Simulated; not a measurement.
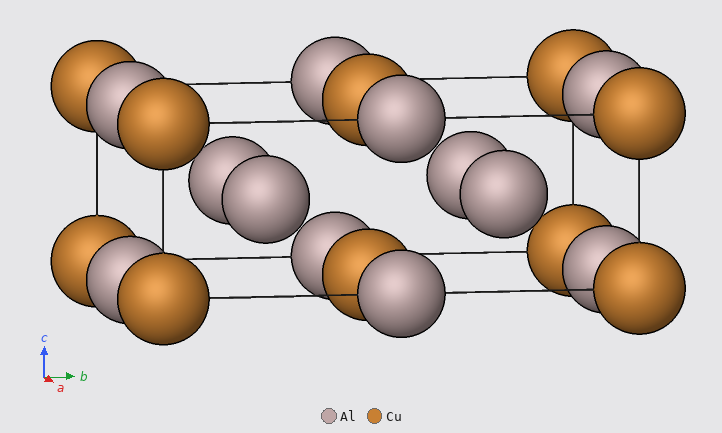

The figure gives a spheres-only picture of the atoms, viewed slightly off an axis. Lines trace the edges of the conventional unit cell.

Al$_{3}$Cu, space group Cmmm (No. 65), a = 5.490 Å, b = 7.793 Å, c = 2.827 Å, α = 90.00°, β = 90.00°, γ = 90.00°. The model was built from a structure type filled with these elements by a generator (whether the compound takes this form wasn't checked). Earlier steps of the study may have refined or changed the cell and positions. It was the input of a calculation with the program.

This one geometry was computed with an electronic-structure code (DFT, plane waves, PAW) at three levels of theory: PBE, r2SCAN and PBEsol.

Which level gives the highest pressure at this volume, and what does that say about its equilibrium volume?

Highest: PBE (0.0 GPa), which points to the largest equilibrium volume. Lowest, with the smallest volume: r2SCAN (-3.1 GPa) and PBEsol (-2.7 GPa). Levels within 0.5 GPa of each other can't be told apart.

How does the band gap change with the level of theory?

All levels give a metal.

Collect the results in a table.

| level | cutoff (eV) | k-mesh of the run's cell | gap (eV) | pressure (GPa) |
| --- | --- | --- | --- | --- |
| PBE | 420 | 10×10×16 | metal | 0.0 |
| r2SCAN | 500 | 10×10×16 | metal | -3.1 |
| PBEsol | 420 | 10×10×16 | metal | -2.7 |

Gaps are taken on the k-mesh, the band path or extra points of each run.

Wall-clock times with 4 atoms in the input: PBE single point, 71 s; PBEsol single point, 71 s; r2SCAN single point, 2.4 min. They ran on one thread of Arm Neoverse V2. Launch command: `dft run input.yaml --threads 1 --pin off --max-ram 3072MiB --backend cpu --events-out ev --progress --plain --runs-dir out`. The times give a sense of scale, and aren't a controlled comparison. The hosts were shared, and the program was a development build.
